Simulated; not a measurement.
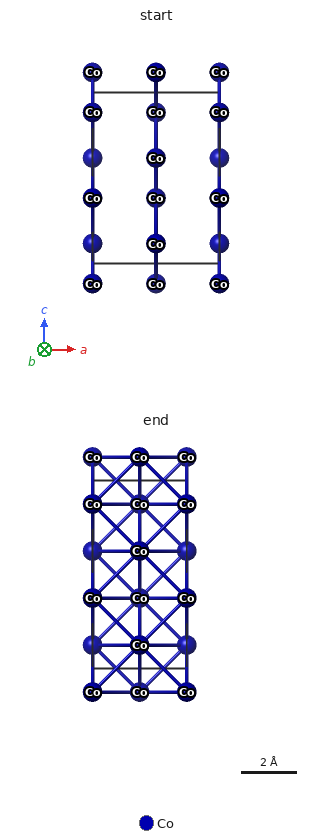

The structure of crystalline Co (built on the iodine_64 type) (coarse preliminary run) before (top) and after (bottom) a relaxation, at one scale.

The picture is a ball-and-stick view of the conventional cell (2 times the calculation's cell), seen along the b axis. Lengths and directions refer to the drawn axes.

Case: iodine type (Cmce, No. 64).

Computed with an electronic-structure code, DFT PBEsol, scalar-relativistic, plane waves, PAW.

Input file:
```yaml
crystal:
  lattice:
    - [2.3371579601, -1.5446826214, 0.0]
    - [2.3371579601, 1.5446826214, 0.0]
    - [0.0, 0.0, 6.3011453754]
  atoms:
    - { symbol: Co, position: [0.85, 0.15, 0.117], spin: 1.55 }
    - { symbol: Co, position: [0.65, 0.35, 0.617], spin: 1.55 }
    - { symbol: Co, position: [0.15, 0.85, 0.883], spin: 1.55 }
    - { symbol: Co, position: [0.35, 0.65, 0.383], spin: 1.55 }
basis:
  ecutwfc: 420
kpoints:
  mp_grid: { grid: [6, 6, 4] }
hamiltonian:
  xc: pbesol
scf:
  occupations: { method: gaussian, width: 0.1 }
  lower_state_search: "off"
output:
  forces: true
  stress: true
  eigenvalues: true
  populations: true
magnetization:
  spin_polarized: true
relax:
  adjacent_minimum: "off"
  f_tol: 0.04
  max_steps: 70
  cell: { stress_tol: 0.4 }
```

Summarise the run.

After 10 accepted moves (12 points after the start) the energy has fallen by 1520 meV per atom. Largest force component: 7.4 eV/Å at the start, 0.00014 eV/Å at the end. Pressure: 30.30 GPa at the start and 0.08 GPa at the end. At 2 points the geometry stayed and the basis and grid were re-selected for the new cell (energy shift of 12.4 meV per atom at most each time). The largest moves relative to the cell, 0.35 Å, are those of Co1, Co2, Co3 and Co4. Co3 goes roughly along −b. The drawn cell changes as follows: a 4.674 → 3.469 Å (−25.8 %), b 3.089 → 3.468 Å (+12.3 %), c 6.301 → 6.925 Å (+9.9 %); the volume changes by −8.5 %. Near-neighbour distances that change, for instance: Co1–Co3 1.742 → 2.450 Å, Co1–Co4 2.876 → 2.450 Å, Co1–Co3 (another image) 2.832 → 2.451 Å, Co1–Co1 2.801 → 2.453 Å. Bond angles that change, for instance: Co3–Co1–Co4 105.2° → 89.9°, Co3–Co1–Co4 167.0° → 180.0°, Co3–Co1–Co4 169.5° → 180.0°. The space group (tolerance 0.01 Å) goes from Cmce (No. 64) to Fm-3m (No. 225).

Limits of the set-up: the k-point mesh may be coarse for a cell with partly filled bands.

The PBEsol cell relaxation behind this (4 atoms in its input) needed 2.8 min of wall time on one thread (processor not recorded). The program was a development build.
